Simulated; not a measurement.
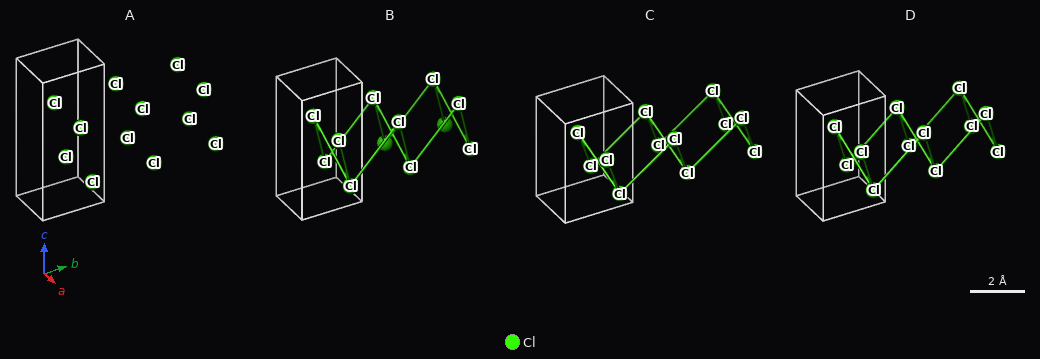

4 geometries from one relaxation of solid Cl (a generated structure, set up in P6_3/mmc), in shuffled order. A ball-and-stick model of the cell of the calculation, reduced to other axes, repeated 2 × 3 × 1 with one cell outlined, seen from a free direction. Lengths and directions refer to the drawn axes.

Computed with an electronic-structure code, DFT, PAW plane waves, PBE. (plane-wave cutoff 420 eV; k-point mesh 6 × 6 × 4; occupations fermi dirac; smearing width 0.1 eV; no spin polarisation; cell and atoms relaxed; at most 40 steps)

**Put them in the order of the run, from the start to the converged end.**

A, B, D, C. They are steps 0, 3, 5, 10, at +258 meV per atom, +140 meV per atom, +41.7 meV per atom relative to the last. After 9 accepted moves (10 points after the start) the energy has fallen by 258 meV per atom. All forces vanish by symmetry, so only the cell relaxes. Pressure: −3.14 GPa at the start and 0.02 GPa at the end. At 1 point the geometry stayed and the basis and grid were re-selected for the new cell (energy shift of 0.2 meV per atom at most each time). No atom moves by more than 0.005 Å relative to the cell. The drawn cell changes as follows: a = b 3.383 → 3.705 Å (+9.5 %), c 5.379 → 3.878 Å (−27.9 %); the volume changes by −13.5 %. Near-neighbour distances that change, for instance: Cl–Cl 3.324 → 2.887 Å. The space group stays P6_3/mmc (No. 194).

Time and hardware: the run behind this (2 atoms in its input) took 4.7 s of wall time on one thread of Intel Xeon 6975P-C (Granite Rapids). Launch command: `dft run input.yaml --threads 1 --pin off --max-ram 2560MiB --backend cpu --events-out ev --progress --plain --runs-dir out`. The host was shared, and the program was a development build.
